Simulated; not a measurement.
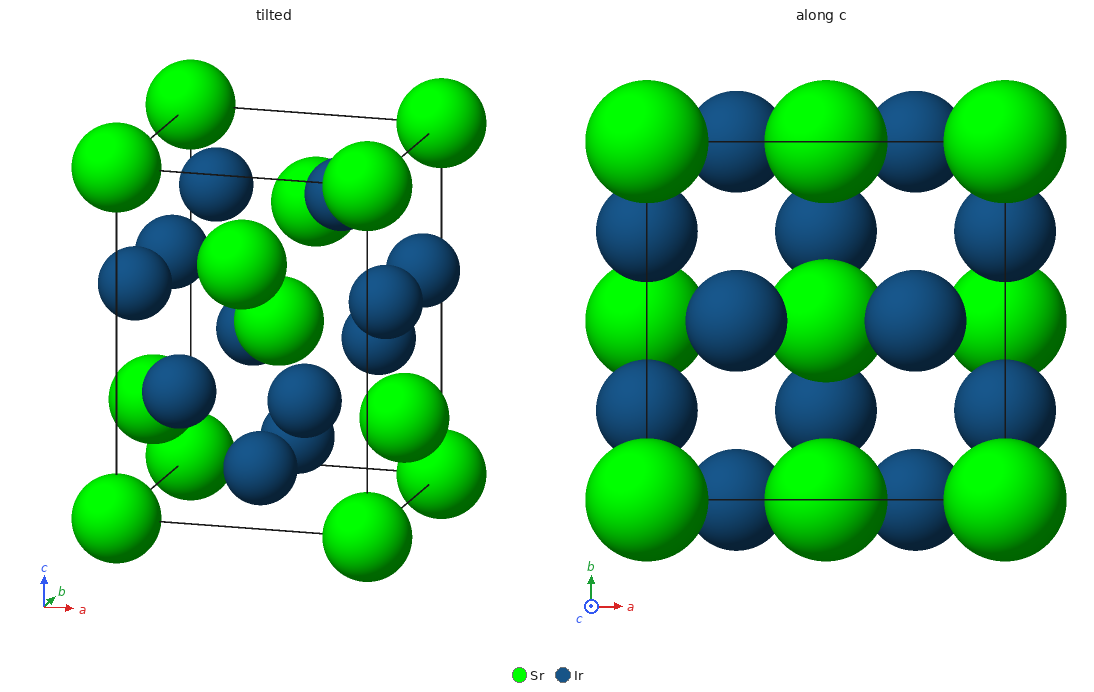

Structure drawing (spheres-only), viewed slightly off an axis and along the c axis. The wireframe shows the conventional unit cell.

What is the chemical formula?

SrIr₂. The cell holds 4 Sr, 8 Ir, counting shared atoms by their share.

What are the crystal system and the lattice centring?

Body-centred tetragonal.

Space group?

I4_1/amd (No. 141), with Sr on 4a and Ir on 8d.

Provenance: a structure type known for this compound. The cell was then strained or its atoms displaced on purpose. It went into a calculation with the program.

The r2SCAN single point behind this needed 3.8 s of wall time on 4 threads of Intel Xeon Platinum 8488C (Sapphire Rapids). Shared host; development build.
